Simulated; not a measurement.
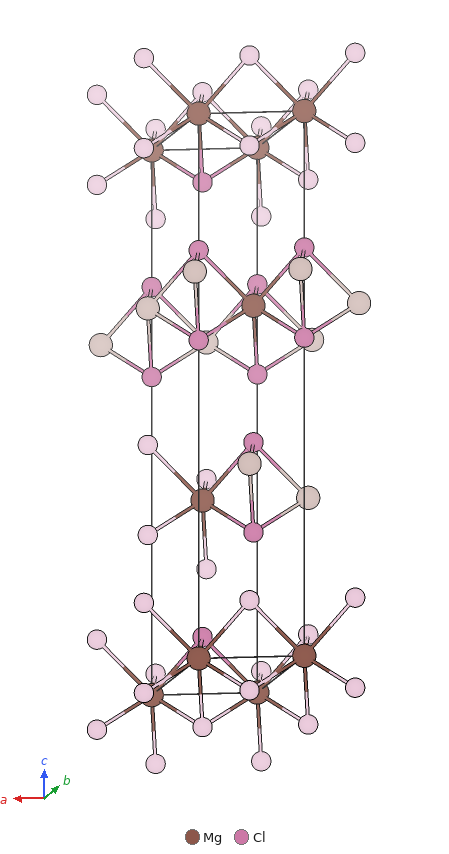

This ball-and-stick model is shown from a general direction. One conventional unit cell is framed, with atoms on its boundary repeated. Outside the box, the atoms bonded to those within are drawn, in fainter colours.

MgCl$_{2}$, space group R3m (No. 160), a = 3.36 Å, b = 3.36 Å, c = 18.78 Å, α = 90.00°, β = 90.00°, γ = 120.00°.

All computed values are from DFT, r2SCAN, plane waves, PAW. Settings: a cutoff energy of 500 eV, k-points about 0.27 Å⁻¹ apart, no spin polarisation.

### How large a gap does the method give, if there is one?

An insulator at this level, with a gap of 5.65 eV, indirect; the smallest direct gap is 5.72 eV.

### What is the computed pressure?

The computed pressure is 4.8 GPa (compressed: it would expand). The stress isn't hydrostatic: its largest component is 6.8 GPa in size.

Starting structure: a structure type filled with these elements by a generator (whether the compound takes this form wasn't checked). The cell was then strained or its atoms displaced on purpose. It was run through an electronic-structure code as a DFT input.

At this level of theory the cell isn't at rest (compressed, at 5 GPa), so its distances can differ from those at equilibrium, the more so the softer the solid.

Timing: the r2SCAN single point behind this (3 atoms in its input) needed 5.9 s on 4 threads of Arm Neoverse V1. Launch command: `dft run input.yaml --threads 4 --pin off --max-ram 3686MiB --backend cpu --events-out ev --progress --plain --runs-dir out`. The host was shared, so the time is rough. The program was a development build.
